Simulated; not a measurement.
## Density-of-states calculation of Ti$_{7}$Si$_{16}$ (part 2 of 2)

The same run, continued: Ti$_{7}$Si$_{16}$ (P1, 23 atoms in the cell); DFT PBE, scalar-relativistic, plane waves, PAW, no spin polarisation; cutoff 420 eV, 6×5×5 k-mesh, Gaussian smearing of 0.1 eV. The structure was built on a prototype by a generator; it need not be a known phase. It belongs to a series of runs on one base structure; here: 1 of 8 Ti atoms taken out at random, relaxed.

Geometry of the input (Å; fractional positions):
```
-0.0239  -0.0100  -7.1225
-1.7741  -6.7443  -3.5767
-7.0842  0.0011  -3.5850
Ti 0.2024  0.7982  0.0493
Ti 0.6978  0.7997  0.0507
Ti 0.4531  0.7959  0.5494
Ti 0.0522  0.2070  0.4516
Ti 0.5431  0.2052  0.4487
Ti 0.8002  0.2080  0.9470
Ti 0.2955  0.2096  0.9473
Si 0.4599  0.1105  0.2191
Si 0.9544  0.1180  0.2252
Si 0.2110  0.1030  0.7269
Si 0.7092  0.1157  0.7170
Si 0.8011  0.8757  0.2925
Si 0.2799  0.8739  0.2956
Si 0.5683  0.8714  0.7665
Si 0.0448  0.8696  0.7680
Si 0.6885  0.4981  0.3750
Si 0.1820  0.5111  0.3748
Si 0.4393  0.4976  0.8742
Si 0.9363  0.5083  0.8719
Si 0.5607  0.5029  0.1247
Si 0.0618  0.5003  0.1246
Si 0.3057  0.5118  0.6232
Si 0.8129  0.5103  0.6238
```

Output, continued:
```
  k-point 2: bands = ["-44.7809", "-44.7627", "-44.7448", "-44.7404", "-44.7271", "-44.7137", "-44.5616", "-21.1499", "-21.1242", "-21.1113", "-21.1049", "-21.0998", "-21.0986", "-21.0846", "-21.0767", "-21.0598", "-21.0526", "-21.0472", "-21.0422", "-21.0386", "-21.0352", "-21.0270", "-21.0259", "-21.0111", "-21.0071", "-20.9373", "-20.8865", "-20.8698", "-0.3616", "0.2218", "1.6387", "1.8496", "2.2403", "2.4093", "3.1466", "3.1977", "3.5854", "3.6305", "4.2713", "4.4779", "4.5588", "4.6383", "5.3769", "6.0101", "6.1571", "6.5204", "7.4531", "8.2818", "8.3423", "8.3771", "8.6899", "8.7493", "9.0263", "9.0593", "9.0936", "9.1907", "9.3115", "9.3452", "9.4127", "9.6404", "9.7042", "9.7971", "9.9083", "9.9362", "10.0681", "10.1741", "10.3535", "10.5189", "10.8820", "11.0135", "11.0639", "11.1985", "11.3430", "11.7287", "12.0148", "12.4393", "12.6651", "12.8845", "12.9189", "12.9786", "13.0904", "13.3418", "13.3784", "13.4946", "13.5915"]
  k-point 75: bands = ["-44.7807", "-44.7629", "-44.7439", "-44.7413", "-44.7270", "-44.7138", "-44.5616", "-21.1300", "-21.1270", "-21.1120", "-21.1000", "-21.0950", "-21.0901", "-21.0844", "-21.0741", "-21.0638", "-21.0537", "-21.0523", "-21.0429", "-21.0424", "-21.0391", "-21.0382", "-21.0297", "-21.0163", "-21.0060", "-20.9372", "-20.8866", "-20.8700", "0.1858", "0.6069", "0.6947", "1.2881", "1.9252", "1.9965", "2.5538", "3.0585", "3.3970", "4.7599", "5.1439", "5.2721", "5.7148", "5.8517", "5.9218", "6.0038", "6.8768", "6.9084", "6.9949", "7.0794", "7.1889", "7.6291", "7.8287", "8.1325", "8.1972", "8.3949", "8.5570", "8.7015", "9.1225", "9.3414", "9.4724", "9.6507", "9.6968", "9.9697", "10.0882", "10.1724", "10.2393", "10.3614", "10.4311", "10.5628", "10.6361", "10.7859", "10.8569", "11.0252", "11.4168", "11.6723", "11.8965", "12.3026", "12.7294", "12.7869", "12.8747", "13.0204", "13.1550", "13.2637", "13.3870", "13.5081", "13.5980"]
--- Löwdin populations: 23 sites ---
  site symbol       q [e]
     0     Ti     11.5930
     1     Ti     11.5934
     2     Ti     11.6601
     3     Ti     11.5801
     4     Ti     11.5777
     5     Ti     11.5673
     6     Ti     11.5735
     7     Si      4.1724
     8     Si      4.1525
     9     Si      4.2008
    10     Si      4.1586
    11     Si      4.0770
    12     Si      4.0726
    13     Si      4.0612
    14     Si      4.0584
    15     Si      4.0418
    16     Si      4.0555
    17     Si      4.0383
    18     Si      4.0411
    19     Si      4.0454
    20     Si      4.0435
    21     Si      4.0421
    22     Si      4.0442
  spilling = 0.010471 (of n_electrons = 148.000000)
```

File populations.tsv:
```
# site	symbol	l	j	q
# orbitals = lowdin
# n_electrons = 148.000000
# spilling = 0.010471
0	Ti	0_3S	-	1.892441
0	Ti	0_4S	-	0.482867
0	Ti	1_3P	-	5.987657
0	Ti	2_3D	-	3.230049
1	Ti	0_3S	-	1.892561
1	Ti	0_4S	-	0.483167
1	Ti	1_3P	-	5.987624
1	Ti	2_3D	-	3.230066
2	Ti	0_3S	-	1.880597
2	Ti	0_4S	-	0.488289
2	Ti	1_3P	-	5.985591
2	Ti	2_3D	-	3.305575
3	Ti	0_3S	-	1.889103
3	Ti	0_4S	-	0.481095
3	Ti	1_3P	-	5.986182
3	Ti	2_3D	-	3.223680
4	Ti	0_3S	-	1.889780
4	Ti	0_4S	-	0.480548
4	Ti	1_3P	-	5.986335
4	Ti	2_3D	-	3.221043
5	Ti	0_3S	-	1.891967
5	Ti	0_4S	-	0.483465
5	Ti	1_3P	-	5.986213
5	Ti	2_3D	-	3.205616
6	Ti	0_3S	-	1.891126
6	Ti	0_4S	-	0.484239
6	Ti	1_3P	-	5.985975
6	Ti	2_3D	-	3.212124
7	Si	0_3S	-	1.272188
7	Si	1_3P	-	2.900220
8	Si	0_3S	-	1.265873
8	Si	1_3P	-	2.886618
9	Si	0_3S	-	1.271796
9	Si	1_3P	-	2.928956
10	Si	0_3S	-	1.266477
10	Si	1_3P	-	2.892078
11	Si	0_3S	-	1.305047
11	Si	1_3P	-	2.771965
12	Si	0_3S	-	1.307237
12	Si	1_3P	-	2.765368
13	Si	0_3S	-	1.298731
13	Si	1_3P	-	2.762455
14	Si	0_3S	-	1.301171
14	Si	1_3P	-	2.757195
15	Si	0_3S	-	1.249851
15	Si	1_3P	-	2.791946
16	Si	0_3S	-	1.256833
16	Si	1_3P	-	2.798660
17	Si	0_3S	-	1.245415
17	Si	1_3P	-	2.792868
18	Si	0_3S	-	1.254017
18	Si	1_3P	-	2.787045
19	Si	0_3S	-	1.246024
19	Si	1_3P	-	2.799403
20	Si	0_3S	-	1.244867
20	Si	1_3P	-	2.798627
21	Si	0_3S	-	1.257318
21	Si	1_3P	-	2.784796
22	Si	0_3S	-	1.258528
22	Si	1_3P	-	2.785699
```

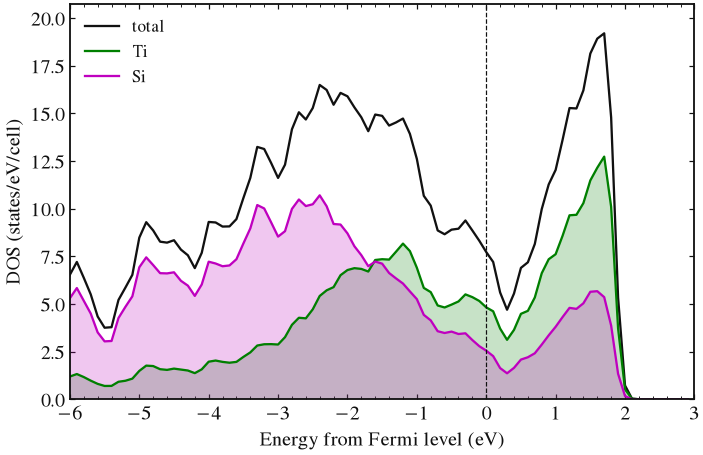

*Density of states (projected on Löwdin-orthogonalised atomic shells), with energies from the Fermi level.*

There are states at the Fermi level: a metal at this level of theory.

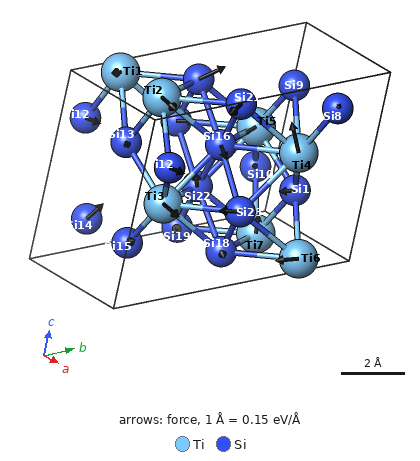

*Forces on the atoms as black arrows (ball-and-stick view of the reduced cell, seen slightly off an axis; atoms are numbered from 1 in the order of the input); the smallest are left out.*

The largest act on Ti5 (0.25 eV/Å); Ti4 (0.16 eV/Å); Ti2 (0.15 eV/Å); Si20 (0.15 eV/Å), among others. The geometry is not a stationary point of this energy.

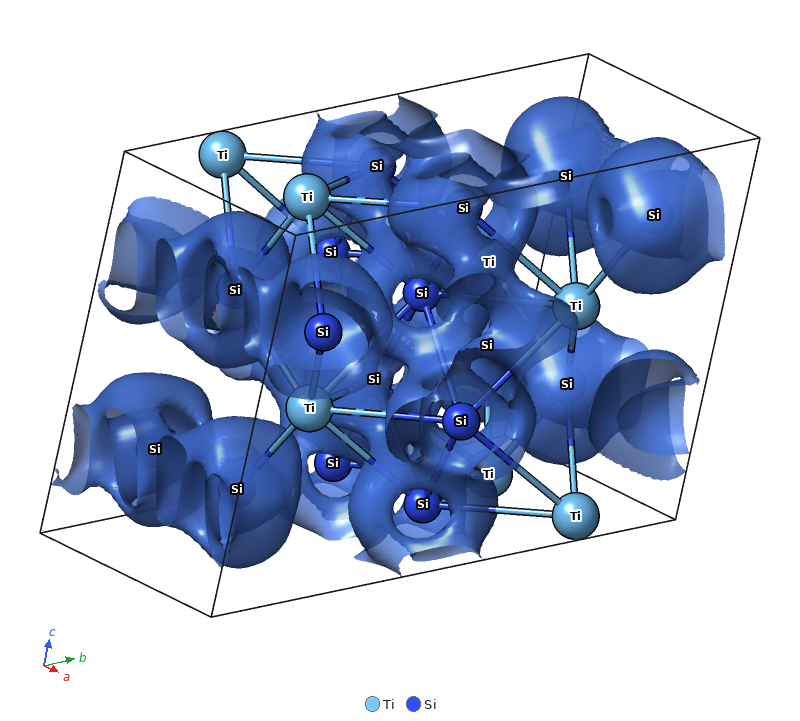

*Isosurface of the electron localisation function at 0.65 (blue), seen slightly off an axis. Only the valence region is drawn (cores and ρ < 0.01 e/Å³ removed). Sticks mark near contacts. The outline is the cell set on symmetry axes.*

Profiles from the grid: Si–Si (2.36 Å): the ELF peaks at about 0.80 between the atoms, as expected for localised, shared-pair bonding. Ti–Si (2.55 Å): the ELF is about 0.45 at the midpoint. The plotted fields are those of the smooth pseudo-waves, so they aren't physical inside the PAW spheres.

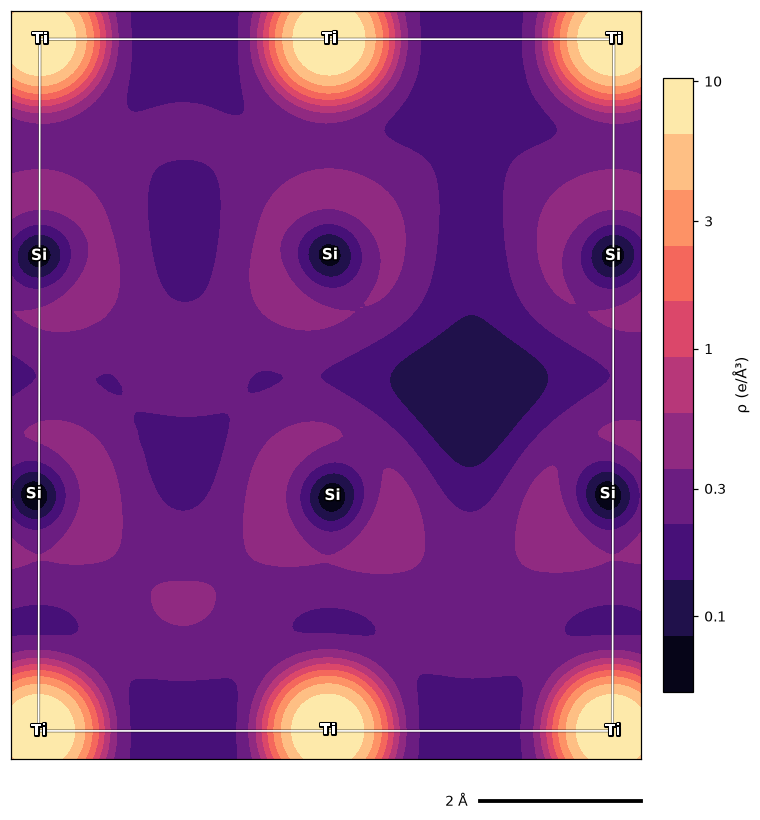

*Valence pseudo-density on the (011) plane of the conventional cell.*

The plane passes through Ti and Si nuclei. Away from the nuclei the density in this plane falls to 0.08 e/Å³ at its lowest.

Key numbers:

| quantity | value |
| --- | --- |
| outcome | converged |
| space group (tolerance 0.01 Å) | P1 (1) |
| electrons treated | 148 |
| free energy | −27681.2763 eV |
| Fermi energy | 11.857 eV |
| gap on the k-point mesh | none (metallic) |
| pressure | −0.12 GPa |
| largest force (length of the vector) | 0.251 eV/Å |
| hardware | 4 threads of Arm Neoverse V1, 24 GiB of memory available, shared host |
| wall time | 2.3 min (CPU time 9.1 min) |
| peak memory | 1.9 GiB |
